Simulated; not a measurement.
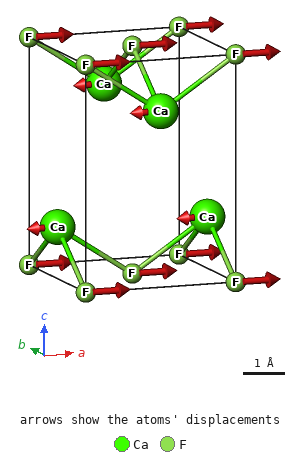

Phonons of a crystal of CaF (a generated structure), space group P4/nmm (No. 129), at the zone centre. The optical levels lie at 153 (×2), 182, 232 (×2), 239, 252, 310 (×2) cm⁻¹. One mode is drawn. Displacements are drawn as red arrows; their common scale and sign are arbitrary. The picture is a ball-and-stick view of the cell of the calculation, seen slightly off an axis.

Method: DFT PBE, scalar-relativistic, plane waves, PAW. (plane-wave cutoff 420 eV; k-point mesh 12 × 12 × 8; occupations fermi dirac; smearing width 0.15 eV; no spin polarisation)

The frequencies depend somewhat on the k-mesh and the smearing.

Question: To which level does it belong?

Answer: The level at 232 cm⁻¹. This is the E_u mode (doubly degenerate; one member of the set is drawn), optical level 3 of 6, counted from below, infrared-active by symmetry. The F sublattice moves against the Ca sublattice, along a; it stretches short Ca–F bonds (2.36 Å); the kinetic energy is shared as F 68 %, Ca 32 %. In this calculation the crystal has no gap, so free carriers would screen its infrared response.

Timing: the PBE phonon run behind this needed 4.8 min of wall time on one thread of AMD EPYC 9R14 (Zen 4), with a peak memory of 1.5 GiB. Command: `dft run input.yaml --threads 1 --pin off --max-ram 2560MiB --backend cpu --events-out ev --progress --plain --runs-dir out`. The host was shared with other jobs. The program was a development build.
